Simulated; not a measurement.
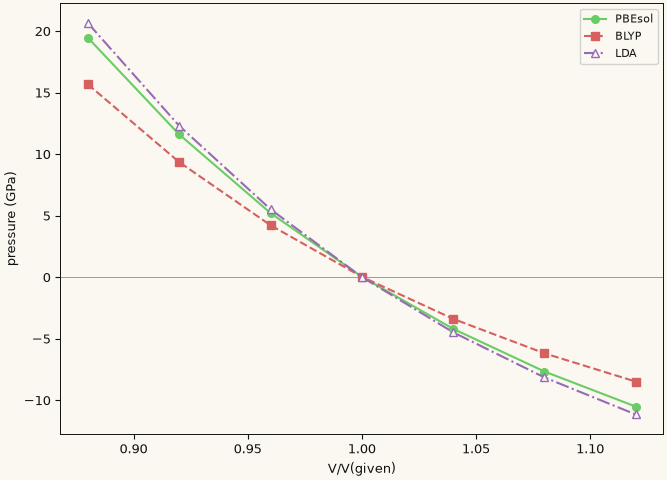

Method: plane-wave DFT, scalar-relativistic PAW made under PBE with cores redone for the functional, no dispersion; the given relaxed cell is scaled uniformly, energy at zero smearing counts from the unscaled cell, pressure at the given Fermi-Dirac smearing is positive in compression. All runs: no spin polarisation.

wave cutoff 420 eV; smearing width 0.1 eV; k mesh 11×11×11.

**Figure.** Pressure against V/V(given), with one curve for each functional, for Mo (space group Fd-3m).

V(given) differs: PBEsol 22.10 Å³/atom, BLYP 24.26 Å³/atom, LDA 21.60 Å³/atom.

The fitted equilibrium volumes, smallest first, are LDA 21.56, PBEsol 22.06, BLYP 24.22 Å³/atom. The fitted bulk moduli, smallest first, are BLYP 95, PBEsol 118, LDA 125 GPa. For PBEsol, the pressure falls from 19.47 GPa at V/V(given) 0.88 to −10.51 GPa at 1.12, and changes sign near 1.00. For BLYP, the pressure falls from 15.68 GPa at V/V(given) 0.88 to −8.48 GPa at 1.12, and changes sign near 1.00. For LDA, the pressure falls from 20.66 GPa at V/V(given) 0.88 to −11.15 GPa at 1.12, and changes sign near 1.00.

Run times: 21 timed runs behind this (inputs of 2 atoms) needed 0.59 to 2 s of wall time each (median 0.84 s), on 2 threads of various AMD EPYC and Intel Xeon processors. The hosts were shared with other jobs. The program was a development build.
